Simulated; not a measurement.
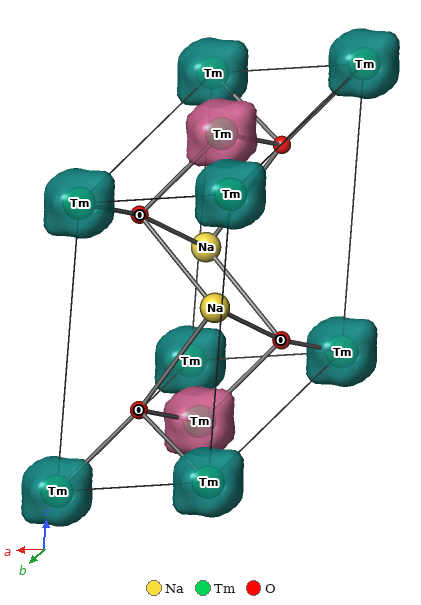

*NaTmO2. Isosurfaces of the magnetisation density (up minus down) at +0.2 (teal) and −0.2 e/Å³ (pink), seen at an oblique angle. Sticks mark near contacts.*

Space group C2/m; started from the NaFeO2 prototype, which need not be the ambient phase; the SCF solution may not be the lowest one; Hubbard U of 6 eV on Tm f only; spin-polarised.

The calculation used DFT PBE+U, scalar-relativistic, plane waves, PAW.

In a PAW calculation such maps are meaningful between the atoms, not at the nuclei.

> Describe the spin distribution.

The spin density sits on Tm: +2.0 μB and −2.0 μB in one cell of 8 atoms: antiferromagnetic in this solution, which needn't be the ground state, with some nearest magnetic neighbours parallel and some opposed. The cell of the calculation (8 atoms) carries 0.0 μB of net spin moment.

Timing: the run behind this (8 atoms in its input, 3 SCF iterations) took 53 s of wall time on 2 threads of Arm Neoverse V2, with a peak memory of 1.6 GiB. The host was shared, and the program was a development build.
